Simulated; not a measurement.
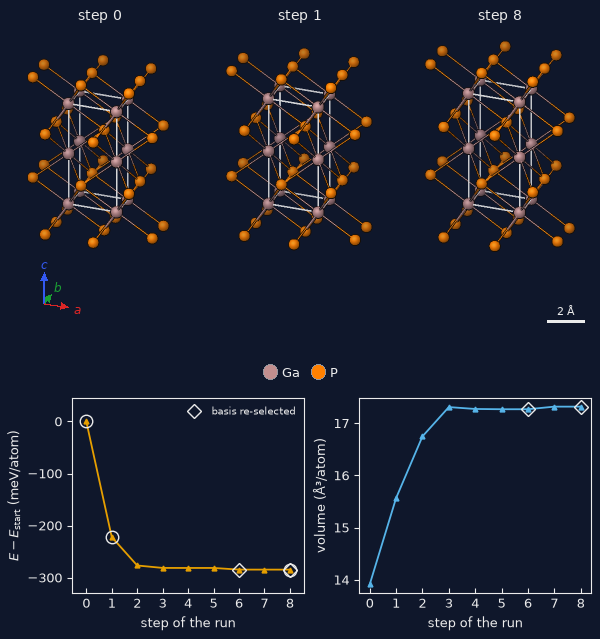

Frames of a relaxation of solid GaP (built on the NiAs type), marked on the history of the run. Style: ball-and-stick. Shown: the cell of the calculation, slightly off an axis.

Theory: DFT, PBE, plane waves, PAW.

The input:
```yaml
crystal:
  lattice:
    - [3.40332546, 0.0, 0.0]
    - [-1.70166273, 2.9473663057, 0.0]
    - [0.0, 0.0, 5.5474204998]
  atoms:
    - { symbol: Ga, position: [0.0, 0.0, 0.0] }
    - { symbol: Ga, position: [0.0, 0.0, 0.5] }
    - { symbol: P, position: [0.3333333333, 0.6666666667, 0.25] }
    - { symbol: P, position: [0.6666666667, 0.3333333333, 0.75] }
kpoints:
  mp_grid: { grid: [12, 12, 4] }
hamiltonian:
  xc: pbe
scf:
  occupations: { method: fermi_dirac, width: 0.02 }
relax:
  f_tol: 0.005
  cell: {}
output:
  write_density: true
  write_potential: true
  elf: true
  volumetric_format: npy
```

Launched with:
```bash
dft run input.yaml --threads 2 --pin off --max-ram 2211MiB --backend cpu --events-out ev --progress --plain --runs-dir out
```

What happens along the run?

Answer. After 6 accepted moves (8 points after the start) the energy has fallen by 285 meV per atom. All forces vanish by symmetry, so only the cell relaxes. Pressure: 32.07 GPa at the start and 0.01 GPa at the end. The SCF was repeated twice at an unchanged geometry on a basis and grid sized afresh for the cell, which shifted the energy by 3.1 meV per atom at most. No atom moves by more than 0.005 Å relative to the cell. Cell: a = b 3.403 → 3.618 Å (+6.3 %), c 5.547 → 6.110 Å (+10.1 %). Volume +24.5 %. Among the contacts that change: Ga1–P3 2.405 → 2.588 Å. The space group stays P6_3/mmc (No. 194). Cost: 9.8 s on 2 threads of Intel(R) Xeon(R) 6975P-C (Granite Rapids) (shared host), peak memory 0.46 GiB. Energy changes below include the shifts from bases selected anew. From step 0 to 1: volume +11.9 %, energy −222 meV per atom. From step 1 to 8: volume +11.3 %, energy −62.7 meV per atom.

```tsv
step	E − E(0), meV/atom	pressure, GPa	volume, Å³/atom	note
0	0.00	32.07	13.911	
1	-221.92	12.01	15.566	
2	-276.62	3.00	16.748	
3	-281.32	-0.22	17.310	
4	-281.37	-0.02	17.274	
5	-281.37	0.01	17.269	
6	-284.52	0.27	17.269	same geometry, new basis
7	-284.56	0.01	17.319	
8	-284.57	0.01	17.319	same geometry, new basis
```
